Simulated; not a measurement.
Start from this file.

```yaml
crystal:
  lattice:
    - [2.89861, 0.00000, 0.00000]
    - [-1.44930, 2.51027, 0.00000]
    - [0.00000, 0.00000, 7.08014]
  atoms:
    - { symbol: Cu, position: [0.00000, 0.00000, 0.00000] }
    - { symbol: Cu, position: [0.33333, 0.66667, 0.63566] }
    - { symbol: Cu, position: [0.66667, 0.33333, 0.36434] }
    - { symbol: O, position: [0.33333, 0.66667, 0.17418] }
    - { symbol: O, position: [0.66667, 0.33333, 0.82582] }
```

Interpret the file: composition, symmetry and coordination.

Answer. Chemical formula Cu3O2. The structure has P-3m1 (No. 164) symmetry and a primitive hexagonal lattice. Cell content 3 Cu, 2 O; Z = 1. O is coordinated by six Cu in an octahedral arrangement at 2.08 to 2.15 Å. Cu takes two kinds of site: 1a with six O in an octahedral arrangement at 2.08 Å; 2d with three O in a trigonal pyramidal arrangement at 2.15 Å. Some metal-metal contacts may not be counted. The contacts within bonding distance build Cu3O2 layers parallel to (001).

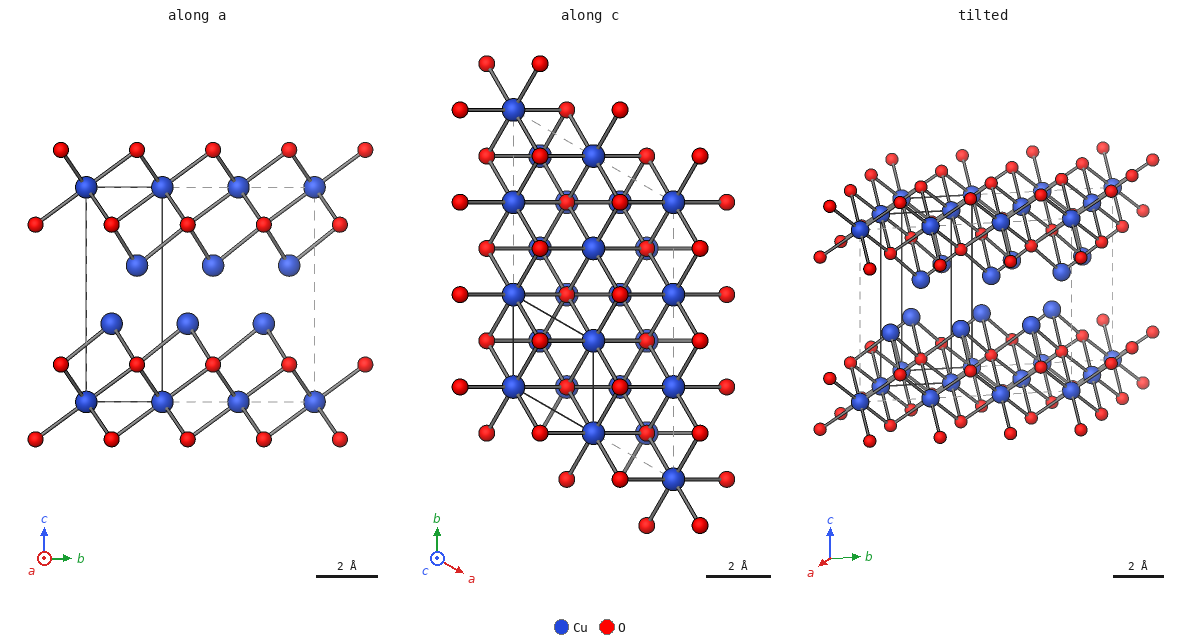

The image is a ball-and-stick drawing of a crystal, viewed along the a axis, along the c axis and slightly off an axis. The drawing covers 2×3×1 cells, and the solid lines enclose one conventional unit cell. Some atoms of the next cells are drawn as well. Colours: copper blue, oxygen red.

Provenance: a textbook structure type filled with these elements (whether it is the usual form wasn't checked). The final geometry of a relaxation with DFT PBE, scalar-relativistic, plane waves, PAW is shown.

Run time: the PBE cell relaxation behind this (5 atoms in its input) took 52 s (wall time) on one thread of Arm Neoverse V1, with a peak memory of 0.44 GiB. Launch command: `dft run input.yaml --threads 1 --pin off --max-ram 2560MiB --backend cpu --events-out ev --progress --plain --runs-dir out`. The host was shared with other jobs. The program was a development build.
